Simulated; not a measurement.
```
Ge Pd
1.0
     6.00026    0.00000    0.00000
     0.00000    0.00000   -6.00026
     0.00000    6.00026    0.00000
Ge Pd
4 8
Direct
  0.25000 0.75000 0.25000
  0.75000 0.75000 0.75000
  0.75000 0.25000 0.25000
  0.25000 0.25000 0.75000
  0.75000 0.75000 0.25000
  0.25000 0.75000 0.75000
  0.25000 0.25000 0.25000
  0.75000 0.25000 0.75000
  0.00000 0.50000 0.00000
  0.50000 0.50000 0.50000
  0.50000 0.00000 0.00000
  0.00000 0.00000 0.50000
```

Space group F-43m; a structure generated by program, which may or may not match a known phase.

These are results of an electronic-structure code, DFT PBE, scalar-relativistic, plane waves, PAW, not measurements.

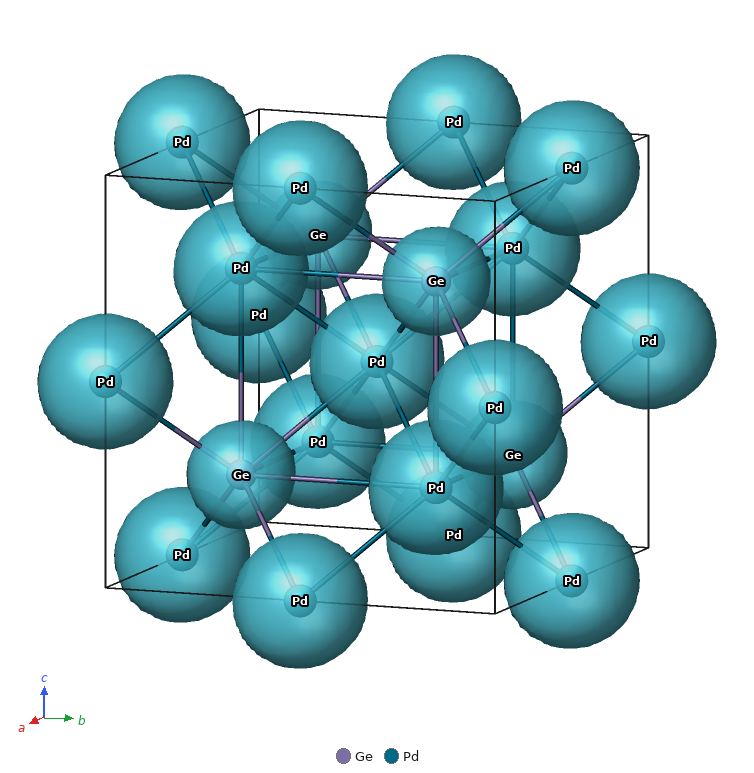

GePd$_{2}$. Isosurface of the valence electron density at 0.8 e/Å³ (cyan), seen slightly off an axis. Sticks mark near contacts.

Core electrons are frozen (PAW), and the valence fields are smoothed inside the atomic spheres.

Q: What does this surface tell about the bonding?

A: At this value the density breaks into separate islands; it holds about 80 % of the electrons treated as valence (semicore included). It bridges none of the near contacts. It is pinched off along the sampled Pd–Pd (2.60 Å), Ge–Pd (2.60 Å) and Ge–Pd (3.00 Å) contacts. On the grid the lowest density along these lines, outside the cores, is 0.39 e/Å³ (Pd–Pd, 2.60 Å), 0.38 e/Å³ (Ge–Pd, 2.60 Å) and 0.2 e/Å³ (Ge–Pd, 3.00 Å).

Q: Does the calculation make it a metal, or give it a gap?

A: It has no gap at the Fermi level in this calculation.

Run time: a run of the PBE cell relaxation behind this (3 atoms in its input) took 67 s (wall time) on one thread of Arm Neoverse V2, with a peak memory of 0.45 GiB. The command was `dft run input.yaml --threads 1 --pin off --max-ram 2560MiB --backend cpu --events-out ev --progress --plain --runs-dir out`. The host was shared with other jobs. The program was a development build.
